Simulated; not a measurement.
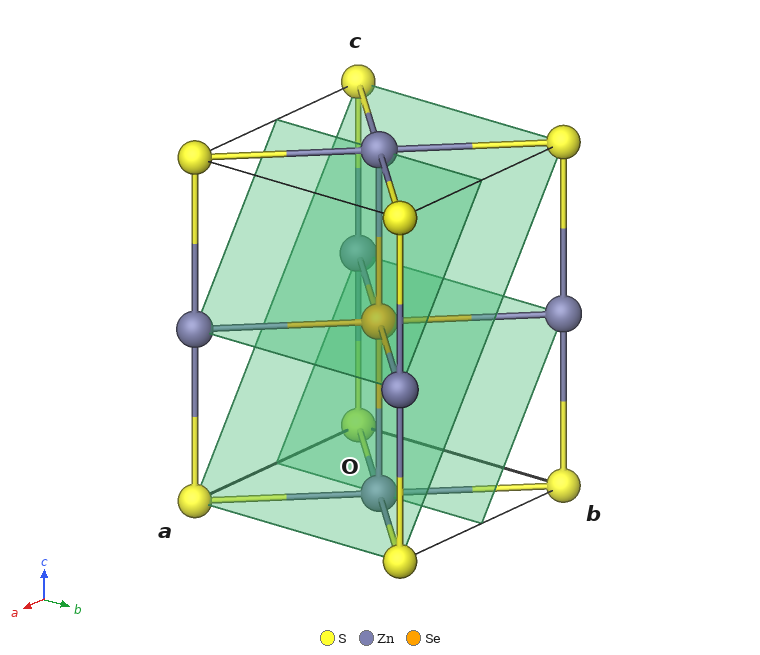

Crystal: Zn2SeS, the geometry relaxed with the program, DFT, PBE, plane waves, PAW; the starting structure was generated, so it need not be a known form of this composition. Every member of one family of equally spaced planes, hx + ky + lz = a whole number, that cuts the unit cell is shaded (one member passes through the origin O, touching the cell only at an edge or corner). All values are computed from the atomic coordinates in the standard setting (tolerance 0.002 Å).

a = 3.711 Å, b = 3.711 Å, c = 5.231 Å, α = 90.00°, β = 90.00°, γ = 90.00°.

### Index the planes.

(2 0 2); the opposite sign names the same planes. The member next to the origin meets the axes a at 1/2, b never, c at 1/2.

### What is the spacing?

d = 1.513 Å.

### Which atoms of the cell lie in these planes (within 0.03 Å)?

The S atom, all 2 Zn, the Se atom.

### The space group is No. 123, P4/mmm. How many reflections hkl are equivalent to this one (itself included), and does it occur?

8 reflections are equivalent in the Laue class 4/mmm. The space group allows the reflection.

The PBE relaxation behind this (4 atoms in its input) took 13 s (wall time) on 2 threads of Arm Neoverse V2. The command was `dft run input.yaml --threads 2 --pin off --max-ram 2211MiB --backend cpu --events-out ev --progress --plain --runs-dir out`. The host was shared, and the program was a development build.
